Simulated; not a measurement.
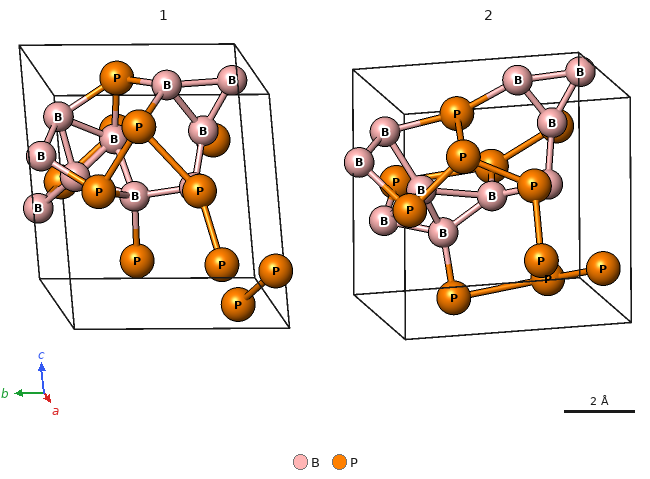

Two geometries of an amorphous cell of composition B10P11 (coarse preliminary run), drawn at one scale. One is the start of a relaxation, the other its converged end. Style: ball-and-stick. Shown: the cell of the calculation (origin shifted), from a free direction.

Theory: DFT PBE, scalar-relativistic, plane waves, PAW. Set-up: plane-wave cutoff 420 eV; k-point mesh 2 × 2 × 2; occupations gaussian; smearing width 0.1 eV; mesh shifted by (0.5, 0.5, 0.5); no spin polarisation; cell and atoms relaxed; force threshold 0.04 eV/Å; at most 70 steps.

**Which one is relaxed?**

Structure 1 is the relaxed one. Case: the quenched liquid. The largest move relative to the cell is that of a B atom, 1.84 Å roughly along [0 1 1]. By element the largest moves are B 1.84 Å, P 1.30 Å. The drawn cell changes as follows: a 6.738 → 6.560 Å (−2.6 %), b 6.605 → 6.399 Å (−3.1 %), c 6.544 → 6.808 Å (+4.0 %), α 92.0° → 82.9°, β 91.2° → 93.9°, γ 90.9° → 83.1°; the volume changes by −3.6 %. Some distances before and after: B–B 3.673 → 1.921 Å, B–B 3.480 → 1.828 Å, B–B 1.805 → 3.140 Å, B–B 1.842 → 3.138 Å. New near contacts form: B–B (3.48 → 1.83 Å), B–P (2.64 → 1.95 Å), B–P (3.12 → 2.01 Å), P–P (3.53 → 2.58 Å). Near contacts open: B–B (1.84 → 3.14 Å). Bond angles that change, for instance: B–B–B 58.1° → 122.0°, B–B–B 126.8° → 66.8°, B–B–P 112.0° → 57.4°. The energy falls by 174 meV per atom in 33 accepted moves (42 points after the start). The largest force component goes from 1.4 to 0.024 eV/Å. The pressure goes from −1.66 to −0.02 GPa. The line search rejected the trial steps at points 5, 7, 15, 19, 23, 36, 38 of the run, counted from 0. The SCF was repeated twice at an unchanged geometry on a basis and grid sized afresh for the cell, which shifted the energy by 1.0 meV per atom at most.

Limits of the set-up: the k-point mesh may be coarse for a cell with partly filled bands; the periodic images lie only 6.5 Å apart, so the values are limited by the cell's size.

The PBE cell relaxation behind this (21 atoms in its input) took 1.8 min of wall time on 2 threads of Intel Xeon 6975P-C (Granite Rapids). Command: `dft run input.yaml --threads 2 --pin off --max-ram 5120MiB --backend cpu --events-out ev --progress --plain --runs-dir out`. The host was shared, and the program was a development build.
